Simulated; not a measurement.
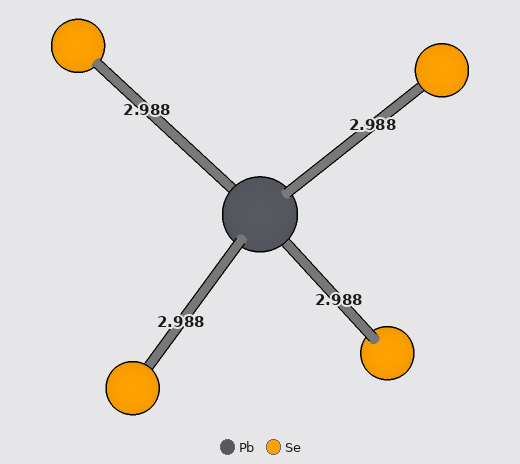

The surroundings of site Pb1 (at 0.000, 0.000, 0.000) in PbSe (F-43m), with bond lengths in Å.

Origin of the cell: the geometry relaxed with the program, DFT, PBE, PAW with the program's default frozen-core files, scalar-relativistic; the starting structure was generated, so it need not be a known form of this composition.

```yaml
crystal:
  lattice:
    - [6.90072, 0.00000, 0.00000]
    - [0.00000, 6.90072, 0.00000]
    - [0.00000, 0.00000, 6.90072]
  atoms:
    - { symbol: Pb, position: [0.00000, 0.00000, 0.00000] }
    - { symbol: Se, position: [0.25000, 0.25000, 0.75000] }
    - { symbol: Pb, position: [0.00000, 0.50000, 0.50000] }
    - { symbol: Se, position: [0.25000, 0.75000, 0.25000] }
    - { symbol: Pb, position: [0.50000, 0.00000, 0.50000] }
    - { symbol: Se, position: [0.75000, 0.25000, 0.25000] }
    - { symbol: Pb, position: [0.50000, 0.50000, 0.00000] }
    - { symbol: Se, position: [0.75000, 0.75000, 0.75000] }
```

Bond valence s = exp((R0 − d)/b), R0 fitted to published crystal structures with b = 0.37 Å; R0 in Å: Pb2+–Se 2.655.

Q: Calculate the bond-valence sum of Pb1 from the bonds drawn.

A: 4 × 0.407 = 1.63 v.u., against a formal valence of 2: underbonded (bonds long for this ion) by 0.37.

Q: And over the whole structure?

A:
| site | x, y, z | formal valence | bond-valence sum | difference |
| --- | --- | --- | --- | --- |
| Pb1 | 0.000, 0.000, 0.000 | +2 | 1.63 | -0.37 |
| Se1 | 0.250, 0.250, 0.750 | −2 | 1.63 | -0.37 |

These sums include all anions within 5 Å. The global instability index (root mean square of the differences over all atoms) is 0.37 v.u.: above 0.2, which by the usual rule of thumb marks a strained structure, or a parameter that doesn't suit the bond. Cells relaxed with PBE tend to have slightly long bonds, which would lower such sums; a cell held at other lengths needn't follow.

Cost: the run behind this (2 atoms in its input) took 36 s of wall time on one thread (processor not recorded). The command was `dft run input.yaml --threads 1 --pin off --max-ram 2048MiB --backend cpu --events-out ev --progress --plain --runs-dir out`. The program was a development build.
